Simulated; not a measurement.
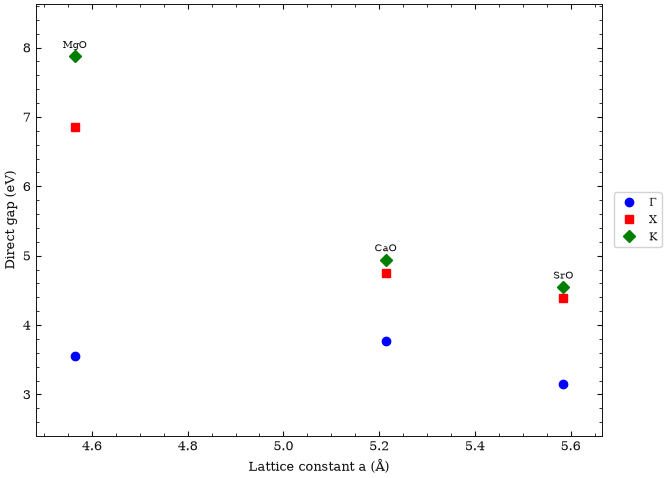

Direct gap at each named k point, for three zincblende crystals against the lattice constant, each in a cell relaxed with r2SCAN. All by the program with LDA, without spin-orbit coupling, no moments; potentials: built-in PAW set.

> How does the value at Γ change from Mg to Sr?

MgO 3.55, CaO 3.78 and SrO 3.16 eV: it doesn't move in one direction down the group.

```
compound  a (Å)    k mesh  Γ (eV)  X (eV)  K (eV)  smallest gap found (eV)
     MgO  4.564  10×10×10    3.55    6.85    7.87                     3.55
     CaO  5.213     8×8×8    3.78    4.75    4.94                     3.14
     SrO  5.585     8×8×8    3.16    4.39    4.55                     2.30
```

The PAW data sets were made with another functional. LDA, GGA and most meta-GGA functionals understate gaps. The usual form of MgO is rocksalt. The usual form of CaO is rocksalt. The usual form of SrO is rocksalt. In CaO and SrO the smallest gap is indirect or lies off these points.

Timing: 3 timed runs behind this (LDA single point; inputs of 2 atoms) needed 1.1 to 1.4 s of wall time each, on 2 threads of Arm Neoverse V1 (where recorded). Some hosts were shared, and the program was a development build.
